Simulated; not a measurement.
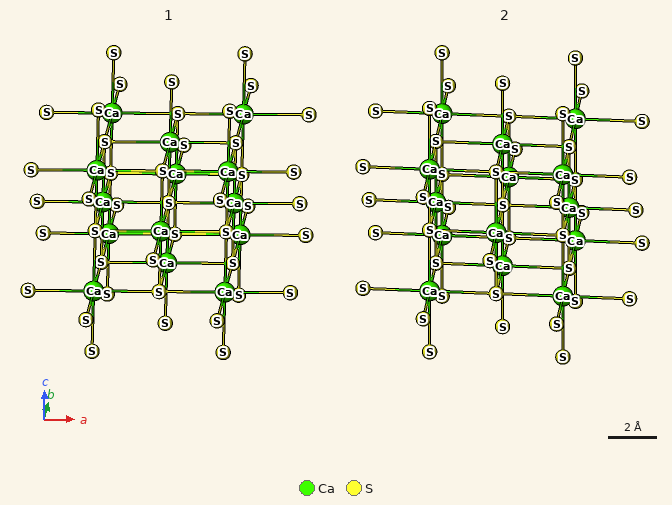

Two geometries of crystalline CaS (built on the rocksalt type) at its r2SCAN-relaxed geometry: one is the relaxed structure, the other was perturbed away from it. Style: ball-and-stick. Shown: the conventional cell (4 times the calculation's cell), from a free direction. Lengths and directions refer to the drawn axes.

Theory: DFT, r2SCAN, plane waves, PAW. Settings: plane-wave cutoff 500 eV; k-point mesh 8 × 8 × 8; occupations fixed; no spin polarisation.

Which one is perturbed?

Answer. Structure 1 is the perturbed one. The cell is strained by +2.7 % along [1 1 1] and −4.0 % across it (volume −5.3 %). The atoms and the free axis were relaxed with r2SCAN under that strain, and this is a single point on that geometry. Near-neighbour distances before and after: Ca–S 2.848 → 2.799 Å. The space group (tolerance 0.01 Å) goes from Fm-3m (No. 225) to R-3m (No. 166). The energy rises by 30.2 meV per atom. The pressure goes from 0.0 to 3.7 GPa. The principal stresses (compression positive) are 0.0 GPa along [1 1 1] and 5.5 GPa across it. All forces vanish by symmetry.

Of two timed runs behind this (r2SCAN single point; inputs of 2 atoms), the shorter took 0.64 s of wall time and the longer 1 s, on 4 threads of Intel Xeon 6975P-C (Granite Rapids). The hosts were shared, so the times are rough. The program was a development build.
